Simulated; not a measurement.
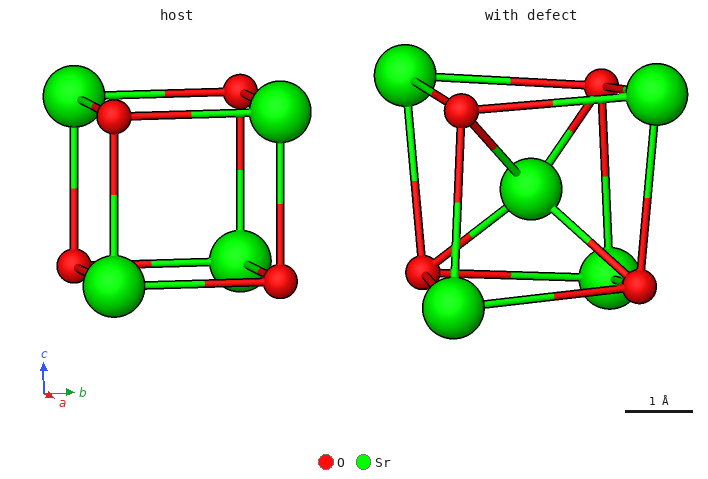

Left: perfect SrO. Right: the same region with one point defect, after relaxing the atoms in a supercell of 64 sites. Style: ball-and-stick. Shown: the atoms within 3.3 Å of one point, slightly off an axis.

Method: DFT, PBEsol, PAW, plane waves. Settings: plane-wave cutoff 420 eV; k-point mesh 1 × 1 × 1; mesh shifted by (0.25, 0.25, 0.25); no spin polarisation. Fermi-Dirac smearing of 0.01 eV. The axes drawn are those of the host's conventional cell.

Question: What kind of defect was made?

Answer: An extra strontium atom is put between the host's atoms (an interstitial).

The charge state of the cell is 0.

Question: What does the relaxation do around it?

Answer: The Sr atom starts at a place that has, in the undisturbed host, about 4 Sr at 2.22 Å, 4 O at 2.22 Å around it and ends with 4 O at 2.29 to 2.30 Å, 4 Sr at 2.70 Å. Of the host's atoms, a strontium atom moves furthest from its site, by 0.49 Å.

Run time: a run of the PBEsol relaxation behind this (65 atoms in its input) took 5.6 s (wall time) on one NVIDIA GB200 GPU, with 8 threads of Arm Neoverse V2. The machine was shared, so the time is rough. The program was a development build.
